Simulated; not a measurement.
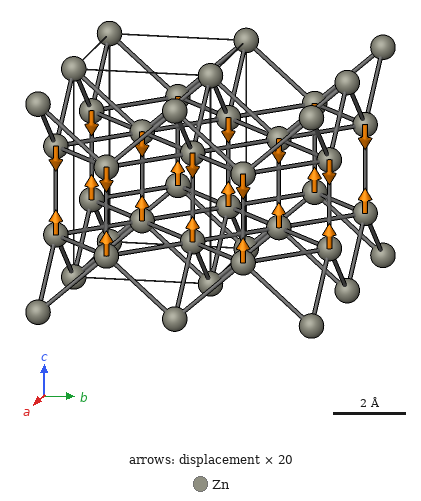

A relaxation of crystalline Zn (built on the K_65 type). The starting structure is drawn; orange arrows show the displacements (the part carried along by the change of the cell is left out), 20 times their true length.

The picture is a ball-and-stick view of the cell of the calculation, repeated 2 × 2 × 1 with one cell outlined, seen slightly off an axis.

Case: K type (Cmmm, No. 65).

Computed with DFT PBE, scalar-relativistic, plane waves, PAW.

The input:
```yaml
crystal:
  lattice:
    - [2.6428611172, -2.8361301746, 0.0]
    - [2.6428611172, 2.8361301746, 0.0]
    - [0.0, 0.0, 6.0042845176]
  atoms:
    - { symbol: Zn, position: [0.5, 0.0, 0.2869290579] }
    - { symbol: Zn, position: [0.0, 0.5, 0.7130709421] }
    - { symbol: Zn, position: [0.0, 0.5, 0.2869290579] }
    - { symbol: Zn, position: [0.5, 0.0, 0.7130709421] }
    - { symbol: Zn, position: [0.0, 0.0, 0.0] }
basis:
  ecutwfc: 420
kpoints:
  mp_grid: { grid: [10, 10, 6] }
hamiltonian:
  xc: pbe
scf:
  occupations: { method: gaussian, width: 0.1 }
output:
  forces: true
  stress: true
  eigenvalues: true
relax:
  adjacent_minimum: "off"
  f_tol: 0.01
  max_steps: 80
  cell: { stress_tol: 0.05 }
```

What did the optimiser do to the structure, and how much energy did it gain?

Answer. After 3 accepted moves (5 points after the start) the energy has fallen by 7.4 meV per atom. Largest force component: 0.086 eV/Å at the start, 0.00048 eV/Å at the end. Pressure: 0.30 GPa at the start and −0.01 GPa at the end. The line search rejected the trial step at point 2 of the run, counted from 0. The SCF was repeated once at an unchanged geometry on a basis and grid sized afresh for the cell, which shifted the energy by less than 0.05 meV per atom at most. The largest moves relative to the cell, 0.037 Å, are those of Zn1, Zn2, Zn3 and Zn4. Zn1 goes along +c. The volume changes by −0.3 %, with a = b 3.877 → 3.804 Å (−1.9 %), c 6.004 → 6.202 Å (+3.3 %), γ 94.0° → 91.6°. Among the contacts that change: Zn1–Zn3 2.836 → 2.728 Å, Zn1–Zn5 2.593 → 2.630 Å, Zn1–Zn4 2.559 → 2.568 Å, Zn1–Zn3 (another image) 2.643 → 2.651 Å. The space group stays Cmmm (No. 65).

Timing: the PBE cell relaxation behind this (5 atoms in its input) took 2.7 min of wall time on one thread (processor not recorded). The program was a development build.
